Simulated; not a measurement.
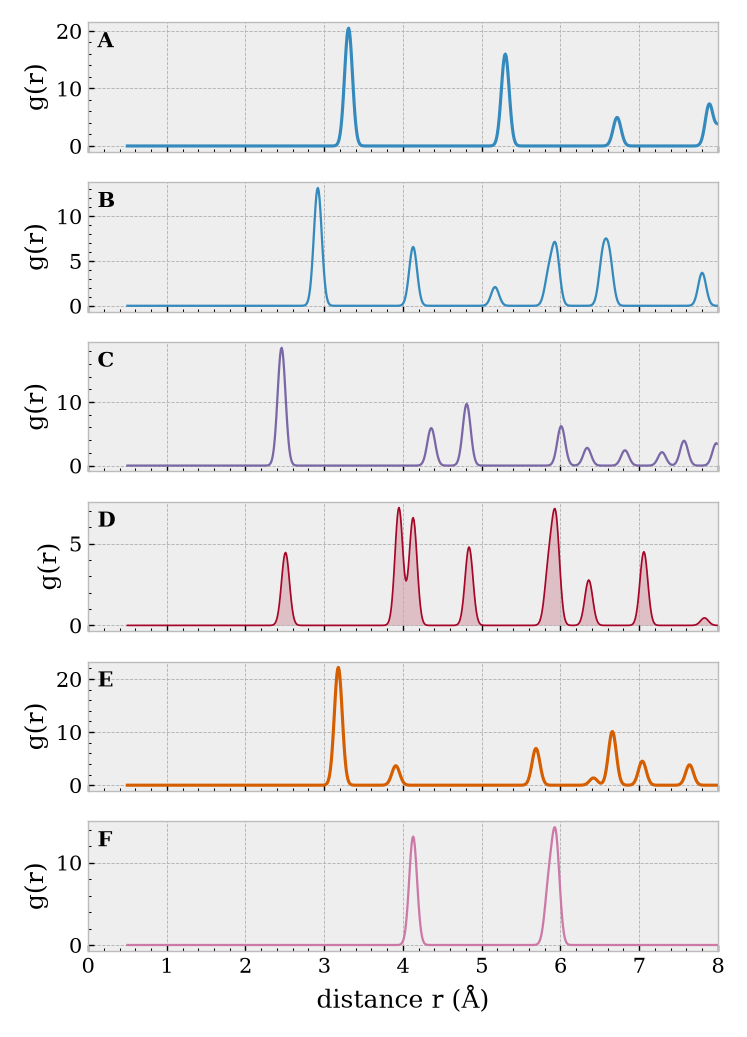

Calculated partial radial distribution functions of ThGe₂Rh₂, each distance broadened by a Gaussian of σ = 0.05 Å. Basis of the simulation: the geometry relaxed at fixed volume with DFT PBEsol, scalar-relativistic, plane waves, PAW.

Space group I4/mmm (No. 139). a = 4.134 Å, b = 4.134 Å, c = 10.338 Å, α = 90.00°, β = 90.00°, γ = 90.00°
| atom | site | symmetry | x | y | z |
| --- | --- | --- | --- | --- | --- |
| Th | 2a | 4/mmm | 0.0000 | 0.0000 | 0.0000 |
| Rh | 4d | -4m2 | 0.0000 | 0.5000 | 0.2500 |
| Ge | 4e | 4mm | 0.0000 | 0.0000 | 0.3787 |

Q: Assign each lettered curve to its atom pair.

A: panel A is Th–Rh (first distance 3.31 Å); panel B is Rh–Rh (first distance 2.92 Å); panel C is Rh–Ge (first distance 2.46 Å); panel D is Ge–Ge (first distance 2.51 Å); panel E is Th–Ge (first distance 3.18 Å); panel F is Th–Th (first distance 4.13 Å).

Q: Give the first two coordination shells of each pair (distances closer than 0.12 Å counted as one shell; neighbours averaged over all atoms of the first element).

A:
| pair | first shell (Å) | neighbours in it | second shell (Å) | neighbours in the second |
| --- | --- | --- | --- | --- |
| Th–Rh | 3.31 | 8 Rh per Th | 5.30 | 16 |
| Rh–Rh | 2.92 | 4 Rh per Rh | 4.13 | 4 |
| Rh–Ge | 2.46 | 4 Ge per Rh | 4.36 | 4 |
| Ge–Ge | 2.51 | 1 Ge per Ge | 3.95 | 4 |
| Th–Ge | 3.18 | 8 Ge per Th | 3.91 | 2 |
| Th–Th | 4.13 | 4 Th per Th | 5.85–5.94 | 12 |

Timing: the PBEsol fixed-volume relaxation behind this (5 atoms in its input) took 8.4 s of wall time on 8 threads (processor not recorded). Launch command: `dft run input.yaml --threads 8 --pin off --max-ram 12288MiB --backend cpu --events-out ev --progress --plain --runs-dir out`. The program was a development build.
